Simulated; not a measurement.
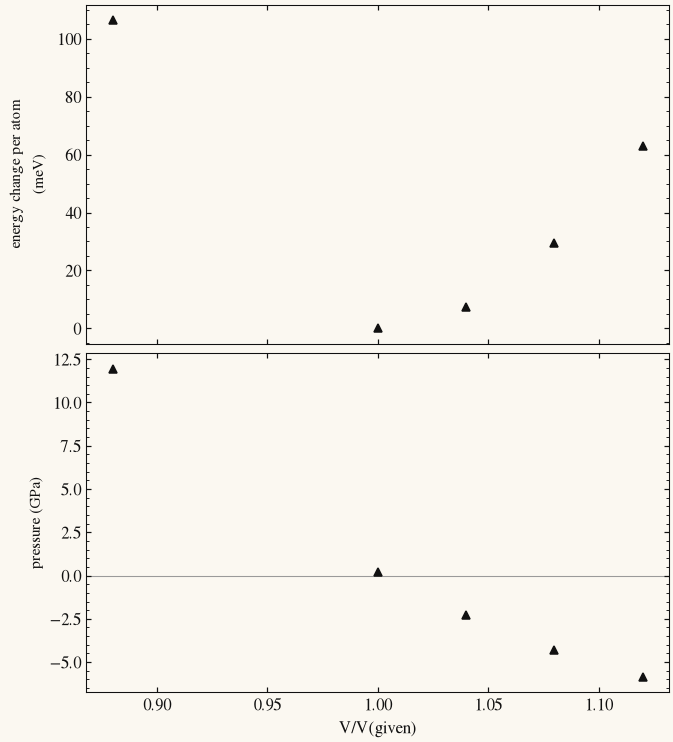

The plot gives the computed energy change per atom and pressure against V/V(given) for Sb, space group P6_3/mmc (No. 194).

Cell as given: a = 3.292 Å, b = 3.292 Å, c = 11.139 Å, α = 90.00°, β = 90.00°, γ = 120.00°; 4 atoms.

Calculation: plane-wave DFT, scalar-relativistic PAW made under PBE with cores redone for the functional, no dispersion; the given relaxed cell is scaled uniformly, energy at zero smearing counts from the unscaled cell, pressure at the given Fermi-Dirac smearing is positive in compression. Level: PBEsol, no spin polarisation.

wave cutoff 420 eV; smearing width 0.1 eV; k mesh 12×12×4.

V(given) is 26.13 Å³/atom.

The points at V/V(given) 0.92 and 0.96 are left out of the plot. What values does the calculation give there?

```json
{"V/V(given)": "0.92", "energy change per atom (meV)": "45", "pressure (GPa)": "7.16"}
{"V/V(given)": "0.96", "energy change per atom (meV)": "11", "pressure (GPa)": "3.31"}
```

Run times: 7 timed runs behind this (PBEsol equation of state; inputs of 4 atoms) needed 5.5 to 7.8 s of wall time each (median 6.4 s), on 2 threads (processor not recorded). The program was a development build.
